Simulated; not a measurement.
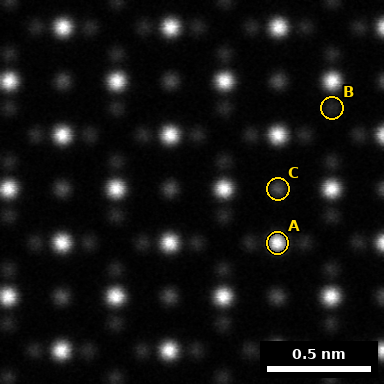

Dark-field STEM-like image of SnP3 (Pm-3n, No. 223) along [001]. Simulated incoherent Z contrast: every atom adds Z^1.6 spread by a probe of 0.68 Å full width; channelling and multiple scattering are left out. The probe carries 15 % of its weight in a tail 2.5 times as wide. Shot noise and a slight drift were added. Structure used: the geometry relaxed with DFT PBE, scalar-relativistic, plane waves, PAW; the starting structure was generated, so it need not be a known form of this composition.

```yaml
crystal:
  lattice:
    - [5.26150, 0.00000, 0.00000]
    - [0.00000, 5.26150, 0.00000]
    - [0.00000, 0.00000, 5.26150]
  atoms:
    - { symbol: Sn, position: [0.00000, 0.00000, 0.00000] }
    - { symbol: Sn, position: [0.50000, 0.50000, 0.50000] }
    - { symbol: P, position: [0.00000, 0.50000, 0.25000] }
    - { symbol: P, position: [0.00000, 0.50000, 0.75000] }
    - { symbol: P, position: [0.25000, 0.00000, 0.50000] }
    - { symbol: P, position: [0.75000, 0.00000, 0.50000] }
    - { symbol: P, position: [0.50000, 0.75000, 0.00000] }
    - { symbol: P, position: [0.50000, 0.25000, 0.00000] }
```

Assign the marked columns.

Answer. A: Sn (1 Sn per 5.26 Å along the beam; the brightest kind). B: P (1 P per 5.26 Å along the beam; about 15 % of the brightest peak). C: P (2 P per 5.26 Å along the beam; about 30 % of the brightest peak). Brightness is counted from the darkest point of the image.

The PBE cell relaxation behind this (8 atoms in its input) needed 37 s of wall time on one thread (processor not recorded). The program was a development build.
